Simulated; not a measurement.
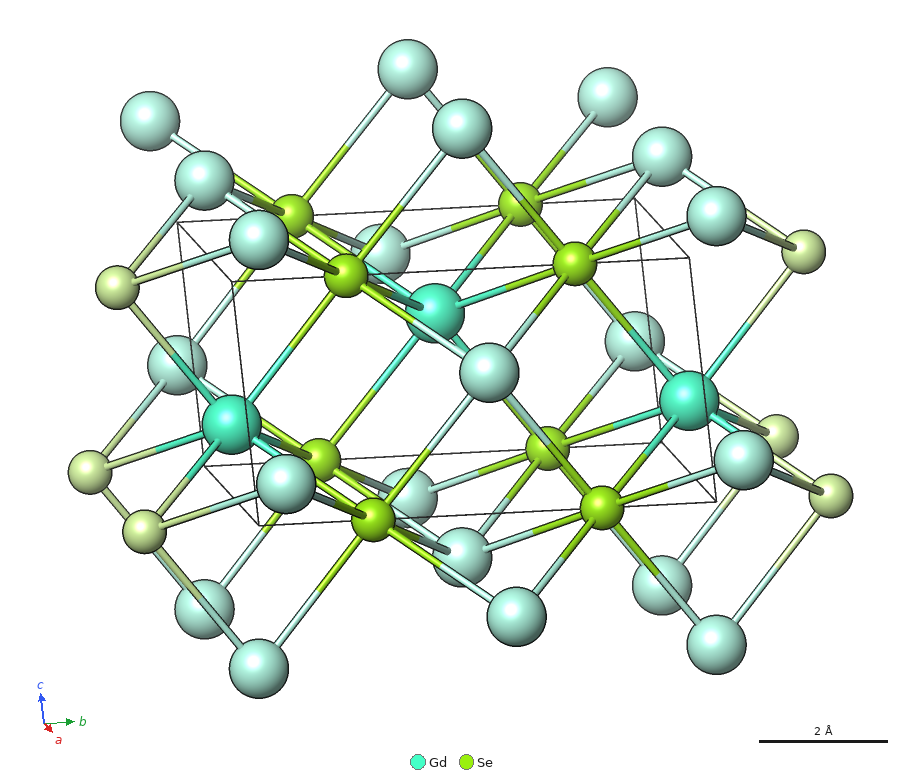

Drawn in the ball-and-stick manner and seen slightly off an axis. The parallelepiped is the conventional unit cell. Periodic images bonded to atoms of the box are shown as well, in fainter colours. Cell: a = 3.99 Å, b = 7.33 Å, c = 3.99 Å, α = 90.00°, β = 120.00°, γ = 90.00°.

Its origin is a structure type filled with these elements by a generator (whether the compound takes this form wasn't checked). The cell was then strained or its atoms displaced on purpose. A calculation with the program used it as input.

Summary of the structure:

Answer. Chemical formula GdSe. The symmetry is that of Pm (No. 6), on a primitive monoclinic lattice. Cell content 2 Gd, 2 Se; Z = 2. The Gd atoms are each bonded to six Se in a trigonal prismatic arrangement at about 2.9 to 3.0 Å. The coordination shell of Se holds six Gd in a distorted octahedral arrangement at about 2.9 to 3.0 Å. The bonds build a three-dimensional framework.

Setup: DFT PBE+U, scalar-relativistic, plane waves, PAW; an energy cutoff of 420 eV, k-points about 0.23 Å⁻¹ apart, Gaussian smearing of 0.05 eV, U_eff = 6.00 eV on Gd f, collinear spins.

Which atoms carry magnetic moments in this run, and how do they order?

Answer. The state reached is antiferromagnetic. Sizes: Gd 7.2 μB; net moment 0.0 μB in the run's cell of 4 atoms.

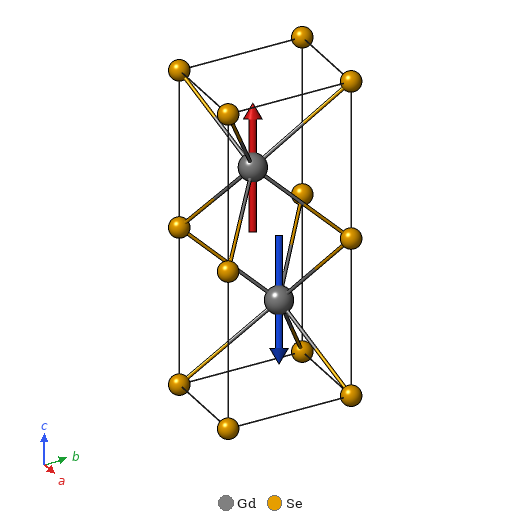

Site moments above 0.25 μB as arrows, small induced ones on non-metal atoms left out (red along the largest or up, blue against, purple across). The run's cell of 4 atoms is drawn, so axes and origin can differ from the first picture.

Metal or not?

Answer. No gap: in this calculation bands cross the Fermi level.

Is the structure relaxed at this level of theory?

Answer. No. The largest force is 0.62 eV/Å, on Gd. The pressure is 0.1 GPa, close to zero. The stress isn't hydrostatic: its largest component is 0.6 GPa in size.

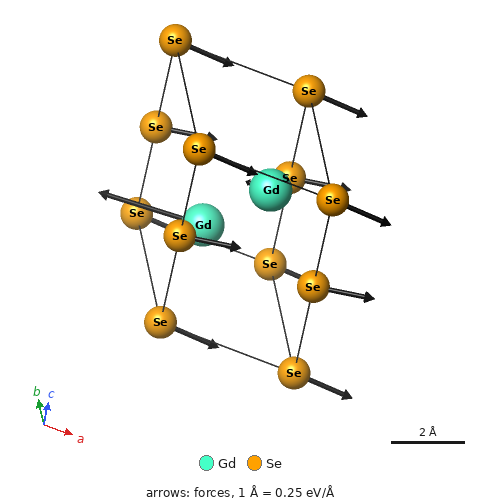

The forces as arrows. The run's cell of 4 atoms is drawn, so axes and origin can differ from the first picture.

Time and hardware: the PBE+U single point behind this (4 atoms in its input) took 74 s of wall time on 2 threads of Arm Neoverse V2, with a peak memory of 1.1 GiB. Launch command: `dft run input.yaml --threads 2 --pin off --max-ram 2662MiB --backend cpu --events-out ev --progress --plain --runs-dir out`. The host was shared, so the time is rough. The program was a development build.
